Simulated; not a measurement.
Consider CdSe.

```cif
data_structure
_symmetry_space_group_name_H-M 'P 1'
_symmetry_Int_Tables_number 1
_cell_length_a 4.3018
_cell_length_b 4.3019
_cell_length_c 14.0402
_cell_angle_alpha 89.986
_cell_angle_beta 90.012
_cell_angle_gamma 119.992
_cell_volume 225.03
loop_
_atom_site_label
_atom_site_type_symbol
_atom_site_fract_x
_atom_site_fract_y
_atom_site_fract_z
_atom_site_occupancy
Cd1 Cd 0.99980 0.00001 0.00121 1
Cd2 Cd 0.33308 0.66659 0.25132 1
Cd3 Cd 0.99979 0.99980 0.50120 1
Cd4 Cd 0.66643 0.33329 0.75131 1
Se1 Se 0.99974 0.99999 0.18884 1
Se2 Se 0.33312 0.66645 0.43909 1
Se3 Se 0.99977 0.99994 0.68883 1
Se4 Se 0.66645 0.33342 0.93909 1
```

Space group P6₃mc (the run itself found P1); started from the 4H polytype prototype, which need not be the ambient phase; changed on purpose from its base cell (shaken).

All numbers below come from DFT, PBEsol, plane waves, PAW.

> Predict the valence pseudo-density and electron localisation function between the atoms.

Cd–Se (2.64 Å): ρ is about 0.39 e/Å³ halfway; the ELF is about 0.40 at the midpoint.

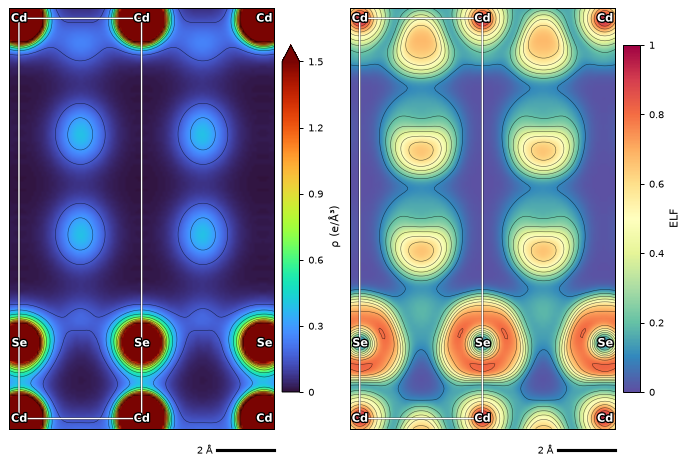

Computed valence pseudo-density and electron localisation function on the (010) plane of the conventional cell, in this order. 

The density is the valence pseudo-density of a PAW calculation; it isn't the true density close to the nuclei.

The PBEsol relaxation behind this (8 atoms in its input) took 2 min (wall time) on 4 threads of Arm Neoverse V1, with a peak memory of 1 GiB. Command: `dft run input.yaml --threads 4 --pin off --max-ram 4608MiB --backend cpu --events-out ev --progress --plain --runs-dir out`. The host was shared with other jobs. The program was a development build.
